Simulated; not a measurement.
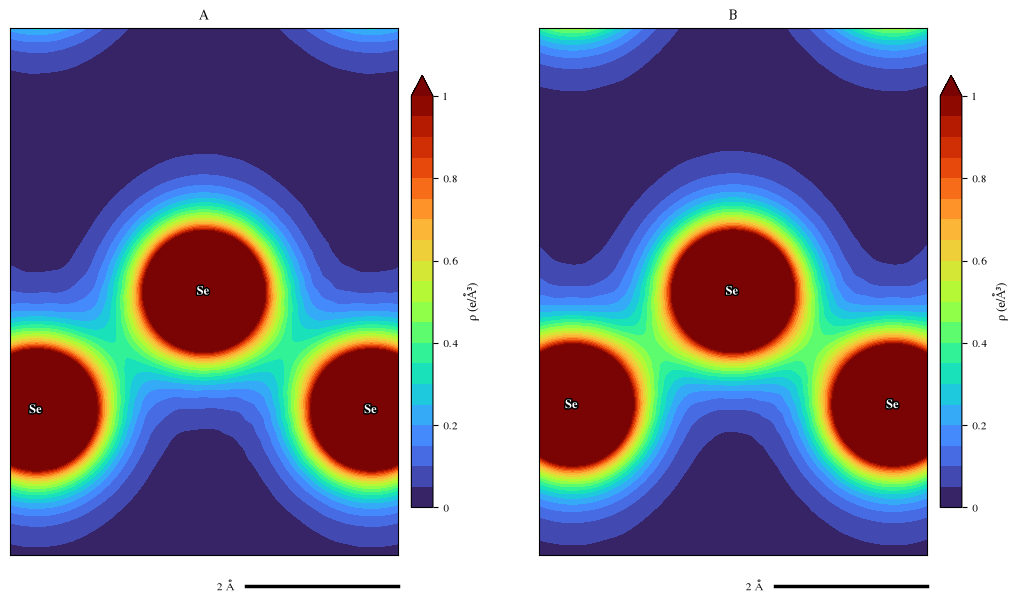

Se. The valence pseudo-density of two cells that differ in size, on the (11̄0) plane of each (indices in the axes of the calculation cell), at one length scale and on one colour scale; one has 26.5 and the other 30.1 Å³ an atom.

Computed with an electronic-structure code, DFT, PBEsol, plane waves (420 eV) with PAW, scalar-relativistic.

Core electrons are frozen (PAW), and the valence fields are smoothed inside the atomic spheres.

The larger cell:

```
Se
1.0
     0.00000    3.11199    3.11199
     3.11199    0.00000    3.11199
     3.11199    3.11199    0.00000
Se
2
Direct
  0.12500 0.12500 0.12500
  0.87500 0.87500 0.87500
```

The smaller cell: a = 4.217 Å, b = 4.217 Å, c = 4.217 Å, α = 60.00°, β = 60.00°, γ = 60.00°.

Which is the denser cell? Describe the effect of the change.

Panel B is the smaller cell, by 12 % in volume. From the larger cell to the smaller, the shortest Se–Se contact goes from 2.70 to 2.58 Å, and the density at its midpoint from 0.36 to 0.43 e/Å³; the pressure goes from 0.0 to 7 GPa.

Run times: of two timed runs behind this (PBEsol equation of state; inputs of 2 atoms), the shorter took 1.7 s of wall time and the longer 2.1 s, on 2 threads of Arm Neoverse V1. The hosts were shared, so the times are rough. The program was a development build.
